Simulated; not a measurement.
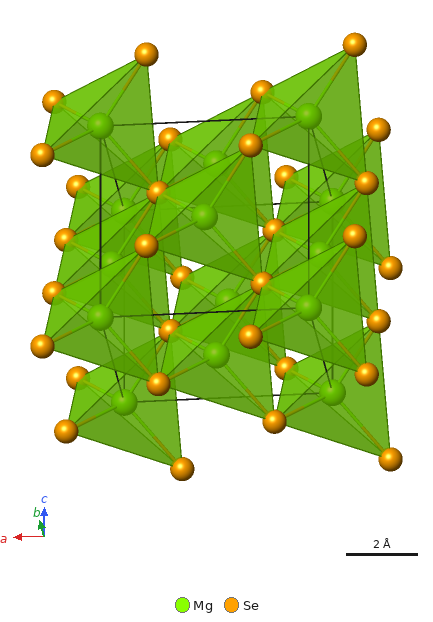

*The structure (polyhedral view of the cell 4 times as large as that of the calculation, set on its symmetry axes, seen at an oblique angle; polyhedra are completed across the faces of the cell).*

**Single-point calculation of MgSe**

System: MgSe (F-43m, 2 atoms in the cell).
Method: DFT, PBE, plane waves, PAW, no spin polarisation.

The structure was built on a prototype by a generator. The geometry comes from this level: r2SCAN.

The program's output:
```
scf.n_extra_bands = 4 over 13 filled bands (N_el = 26.0): the run solves 17 bands
Engine: dft, aarch64-unknown-linux-gnu
Pseudopotentials: kind: paw
Pseudopotential: Mg, paw, valence charge 10, recommended cutoff 420 eV (normal), Mg.paw
Pseudopotential: Se, paw, valence charge 16, recommended cutoff 420 eV (normal), Se.paw
Functional definition: PBE
  parameter kappa = 0.804
  parameter beta = 0.06672455060314922
  exchange = pbe_x(kappa = kappa, mu = beta*pi^2/3)
  correlation = pbe_c(beta = beta)
Crystal: 2 atoms, lattice volume = 52.584 Å³
Basis set: ecut = 420 eV, 965 PW (Γ), exchange–correlation on 60×60×60 points (8 copies of the dense FFT grid, shifted against one another)
Bands: 17, of which v1, the nominal top of the filled ones, is band 13 counted from 1 (12 counted from 0)
Symmetry: 24 space group operations
Space group: F-43m (ITA 216), of the structure as read, at distance tolerance 3.7e-5 Å
k-points: 16 of 216 (time reversal used)
Non-local potential: Mg, projectors of the file, l = 0: 3, l = 1: 2, l = 2: 1
Non-local potential: Se, projectors of the file, l = 0: 2, l = 1: 2, l = 2: 3, l = 3: 1
PAW form: soft (Blöchl's): semilocal exchange-correlation on the pseudo side does not see the compensation charge
PAW one-centre angular grid: Mg, 110 points (default); XC on 64 Gauss nodes
PAW one-centre angular grid: Se, 590 points (default); XC on 64 Gauss nodes
Initial density: superposition of atomic densities (neutral atoms: chi_scale 0, normalization atom), corrected by the library's trained network
Initial wavefunctions: pseudopotential atomic-orbital guess
Functional: x = pbe(κ = 0.804, μ = 0.2195149727645171), c = pbe(β = 0.06672455060314922)
SCF iter   1: F=—  HF=-7395.387506 eV  |F-HF|=—  |Δ(HF+E_count)|=         —  Δρ=5.50e-4  dr2=1.77e-4  ethr=1.77e-3  ⟨swp⟩=4.9  Hψ=1181  notcnv=0  defer=28
preconditioner: auto → none  [insulator: Δε(μ)=2.640 eV  Ē_g=10.656 eV  n_scr=14 (ndim 8)  ℏωp=14.5 eV  f_vac=0.120  ε∞_Penn≈2.8]
SCF iter   2: F=—  HF=-7395.386985 eV  |F-HF|=—  |Δ(HF+E_count)|=   5.21e-4  Δρ=2.89e-4  dr2=3.40e-5  ethr=6.82e-7  ⟨swp⟩=2.8  Hψ=664  notcnv=0  defer=28
SCF iter   3: F=—  HF=-7395.386954 eV  |F-HF|=—  |Δ(HF+E_count)|=   3.15e-5  Δρ=1.33e-4  dr2=3.55e-6  ethr=1.31e-7  ⟨swp⟩=2.0  Hψ=491  notcnv=0  defer=28
SCF iter   4: F=—  HF=-7395.386955 eV  |F-HF|=—  |Δ(HF+E_count)|=   9.50e-7  Δρ=5.25e-5  dr2=8.13e-7  ethr=1.36e-8  ⟨swp⟩=2.3  Hψ=462  notcnv=0  defer=28
iter 5 did not close the SCF: its close was put off for the readings that it lacked (scf_convergence_deferred on its scf_iter line)
SCF iter   5: F=-7395.386956 eV  HF=-7395.386956 eV  |F-HF|=4.17e-9  |Δ(HF+E_count)|=   1.17e-6  Δρ=8.51e-6  dr2=3.06e-8  ethr=3.13e-9  ⟨swp⟩=2.8  Hψ=474  notcnv=0  defer=28
SCF iter   6: F=-7395.386956 eV  HF=-7395.386956 eV  |F-HF|=1.48e-9  |Δ(HF+E_count)|=   2.28e-8  Δρ=2.44e-6  dr2=1.77e-9  ethr=1.18e-10  ⟨swp⟩=5.4  Hψ=1312  notcnv=0
SCF 1 converged in 6 iterations: F = -7395.386956 eV  dr2 = 1.77e-9
  greatest PAW one-centre occupation: 1.000 electrons in one spin orbital (limit 2), on the Mg atom at site 0 (counted from 0), in its partial waves of l = 0
SCF converged after 6 iterations
Free energy (F): -7395.386956 eV
Harris-Foulkes:  -7395.386956 eV  (|F-HF|=1.48e-9)
Internal energy: -7395.386956 eV  (E = F + TS)
E sigma→0 (E₀):  -7395.386956 eV
Fermi energy:    4.164012 eV
--- Per-component energies (eV) ---
  E_band       = -772.984038
  E_kinetic    = 195.791305
  E_local      = -4409.094009  (includes V_loc(G=0)·N_el)
  E_nonlocal   = -501.257452
  E_hartree    = 1943.177578
  E_xc         = -134.101791
  E_vxc        = -136.753172  (∫ρ·V_xc dr)
  E_paw        = -2203.193680  (= ΣΔE_a)
  E_vpaw       = 191.976757  (= ΣTr[D̂ρ^β])
  E_aug_tail   = -0.000583  (compensation charges beyond the density's cutoff)
  E_ewald      = -2286.708323
  E_smearing   = -0.000000  (= −TS)
  E_closure    = -0.000000  (closes the sum)
  Σ components = -7395.386956   (vs F -7395.386956, Δ=0.00e0)
--- Forces (eV/Å), atoms counted from 1 ---
  atom   1  Mg     0.00000000    -0.00000000    -0.00000000
  atom   2  Se    -0.00000000     0.00000000    -0.00000000
  max |Σ_I F_I| component: 1.94e-16 eV/Å
--- Stress (GPa, compression-positive) ---
        1.147238      -0.000000      -0.000000
        0.000000       1.147238       0.000000
       -0.000000       0.000000       1.147238
  P = ⅓ Tr σ = 1.1472 GPa (11.472 kbar)
--- Band table (eV; the first three rows and the last of 16) ---
  k-point 0: bands = ["-70.2059", "-41.3462", "-41.3462", "-41.3462", "-41.3419", "-41.3419", "-36.9598", "-36.9598", "-36.9598", "-7.4402", "4.1640", "4.1640", "4.1640", "6.8103", "11.2953", "11.2953", "11.2953"]
  k-point 1: bands = ["-70.2059", "-41.3462", "-41.3462", "-41.3462", "-41.3419", "-41.3419", "-36.9603", "-36.9599", "-36.9599", "-7.3139", "2.9894", "4.0634", "4.0634", "7.8893", "11.1011", "11.5499", "11.5499"]
  k-point 2: bands = ["-70.2058", "-41.3461", "-41.3461", "-41.3460", "-41.3419", "-41.3419", "-36.9611", "-36.9600", "-36.9600", "-7.0361", "1.5486", "3.8826", "3.8826", "8.4561", "11.3628", "11.3628", "11.8587"]
  k-point 15: bands = ["-70.2058", "-41.3460", "-41.3459", "-41.3459", "-41.3419", "-41.3418", "-36.9614", "-36.9607", "-36.9605", "-6.6946", "1.5194", "2.5426", "2.8425", "8.7427", "10.2999", "12.6336", "13.0345"]
```

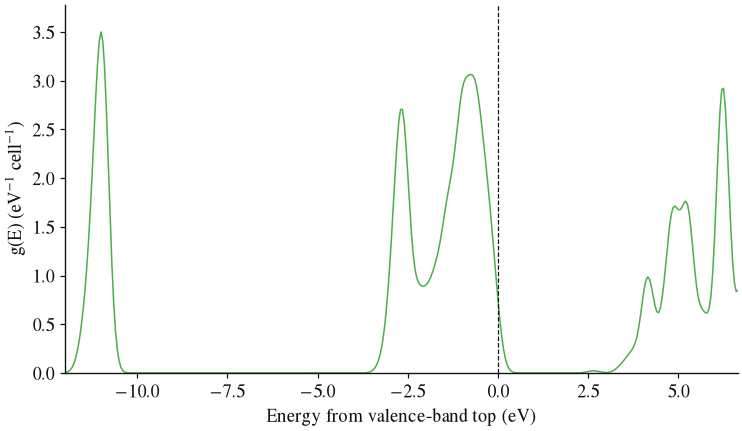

*Density of states (the curve is built from the levels of the k mesh with Gaussians 0.4 eV wide, which also blur the band edges), with energies from the valence-band top.*

There is a gap of 2.65 eV on the k-point mesh. Small ripples come from the finite k-point mesh.

This output came from the following input.

The input:
```yaml
crystal:
  lattice:
    - [0.0, 2.9735414855, 2.9735414855]
    - [2.9735414855, 0.0, 2.9735414855]
    - [2.9735414855, 2.9735414855, 0.0]
  atoms:
    - { symbol: Mg, position: [0.0, 0.0, 0.0] }
    - { symbol: Se, position: [0.25, 0.25, 0.25] }
kpoints:
  mp_grid: { grid: [6, 6, 6] }
hamiltonian:
  xc: pbe
scf:
  occupations: { method: fixed }
  n_extra_bands: 4
output:
  forces: true
  stress: true
  eigenvalues: true
```

Command:
```bash
dft run input.yaml --threads 4 --pin off --max-ram 3686MiB --backend cpu --events-out ev --progress --plain --runs-dir out
```

Key numbers:

| quantity | value |
| --- | --- |
| outcome | converged |
| space group (tolerance 0.01 Å) | F-43m (216) |
| electrons treated | 26 |
| free energy | −7395.3870 eV |
| Fermi energy | 4.164 eV |
| gap on the k-point mesh | 2.65 eV |
| pressure | 1.15 GPa |
| largest force (length of the vector) | under 0.001 eV/Å |
| hardware | 4 threads of Arm Neoverse V2, 24 GiB of memory available, shared host |
| peak memory | 0.3 GiB |

Timing: the PBE single point behind this (2 atoms in its input) took 0.47 s on 4 threads of Arm Neoverse V2. The machine was shared, so the time is rough. The program was a development build.
